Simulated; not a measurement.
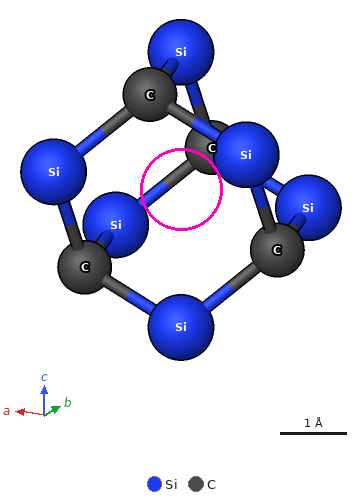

Perfect SiC. The picture is a ball-and-stick view of the atoms within 3.3 Å of one point, seen from a free direction.

These are results of DFT, PBEsol, PAW, plane waves, not measurements. (plane-wave cutoff 420 eV; k-point mesh 1 × 1 × 1; mesh shifted by (0.25, 0.25, 0.25); collinear spin) Fermi-Dirac smearing of 0.01 eV. A uniform background neutralises the charged cell. The axes drawn are those of the host's conventional cell.

An extra silicon atom is put between the host's atoms (an interstitial) at the ringed place, in charge state +1. The supercell has 64 sites, and the atoms are relaxed at the host's cell.

**How do the neighbours respond?**

The Si atom starts at a place that has, in the undisturbed host, about 4 C at 1.89 Å, 6 Si at 2.18 Å around it and ends with 4 C at 1.83 to 1.85 Å. Of the host's atoms, a silicon atom moves furthest from its site, by 0.22 Å. The cell's net moment is 1.00 μB.

The relaxed defect, seen from the same direction:

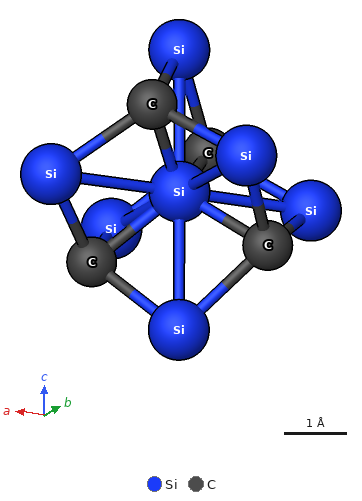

Limits of the set-up: the cell is charged, on a uniform background, and energies carry no finite-size correction.

Timing: the PBEsol relaxation behind this (65 atoms in its input) took 6.2 s of wall time on one NVIDIA GB200 GPU, with 8 threads of Arm Neoverse V2. Launch command: `dft run in.yaml --threads 8 --pin off --max-ram 118750MiB --runs-dir r --events-out ev --progress --plain --backend cuda --devices 0, --max-vram 170GiB`. The machine was shared with other jobs. The program was a development build.
